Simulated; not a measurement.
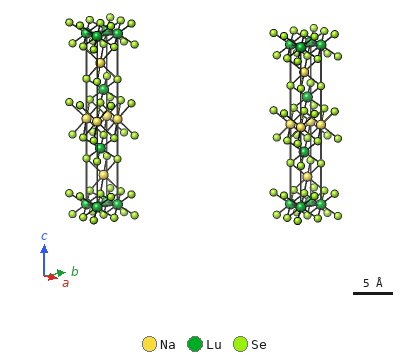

Two geometries of crystalline NaLuSe$_{2}$ (built on the NaFeO2 type), drawn at one scale. One is the start of a relaxation, the other its converged end. A ball-and-stick model of the conventional cell (3 times the calculation's cell), seen slightly off an axis. Lengths and directions refer to the drawn axes.

The calculation used DFT PBEsol, scalar-relativistic, plane waves, PAW. Settings: plane-wave cutoff 420 eV; k-point mesh 10 × 10 × 10; occupations gaussian; smearing width 0.05 eV; no spin polarisation; cell and atoms relaxed; force threshold 0.01 eV/Å; at most 60 steps.

Which one is relaxed?

Answer. The right one is the relaxed one. Over 4 accepted moves (5 points after the start) the energy falls by 51.3 meV per atom. Largest force component: 0.77 eV/Å at the start, 0.0001 eV/Å at the end. Pressure: −1.09 GPa at the start and −0.01 GPa at the end. At 1 point the geometry stayed and the basis and grid were re-selected for the new cell (energy shift of 0.3 meV per atom at most each time). The largest moves relative to the cell, 0.18 Å, are those of Se atoms. Na and Lu stay in place. Cell: a = b 4.070 → 4.007 Å (−1.5 %), c 22.161 → 20.700 Å (−6.6 %). Volume −9.4 %. Among the contacts that change: Na–Se 3.230 → 2.985 Å, Lu–Se 2.775 → 2.792 Å. Bond angles that change, for instance: Na–Se–Na 78.1° → 84.3°, Se–Na–Se 101.9° → 95.7°, Se–Na–Se 78.1° → 84.3°. The space group stays R-3m (No. 166).

Cost: the PBEsol cell relaxation behind this (4 atoms in its input) needed 1.7 min (wall time) on 4 threads (processor not recorded). The program was a development build.
